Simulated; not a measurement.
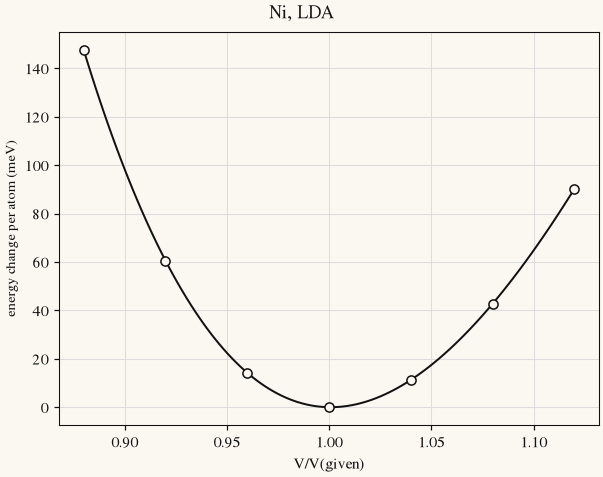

The figure shows the energy change per atom against V/V(given) for Ni, space group P6_3/mmc (No. 194).

The given structure:
```xyz
2
Lattice="2.4174 0.0000 0.0000 -1.2087 2.0935 0.0000 0.0000 0.0000 3.9728" Properties=species:S:1:pos:R:3 pbc="T T T"
Ni    0.0000    1.3957    0.9932
Ni    1.2087    0.6978    2.9796
```

Computed with an electronic-structure code: plane-wave DFT, scalar-relativistic PAW made under PBE with cores redone for the functional, no dispersion; the given relaxed cell is scaled uniformly, energy at zero smearing counts from the unscaled cell, pressure at the given Fermi-Dirac smearing is positive in compression. Level: LDA, spin-polarised. The state reached is ferromagnetic.

- wave cutoff: 420 eV
- smearing width: 0.05 eV
- k mesh: 17×17×9

V(given) is 10.05 Å³/atom.

This calculation gives: equilibrium volume 10.06 Å³/atom and bulk modulus 252 GPa.

Now the level changes from LDA to PBEsol, each curve being scaled from that level's own relaxed cell. What happens?

The equilibrium volume rises from 10.06 to 10.41 Å³/atom (+3.5 %) and the bulk modulus falls from 252 to 229 GPa (−9.1 %).

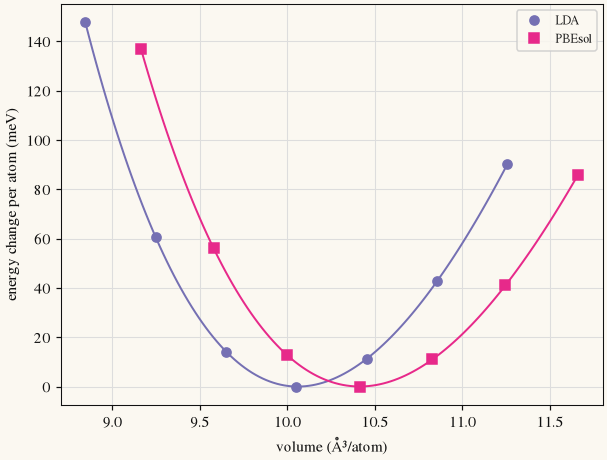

The two results together.

For both, limits of the calculation: search for a lower magnetic state is off.

V0 and the bulk modulus come from third-order Birch–Murnaghan fits.

Run times: 14 timed runs behind this (inputs of 2 atoms) took 3.2 to 14 s of wall time each (median 7.2 s), on 2 threads (processor not recorded). The program was a development build.
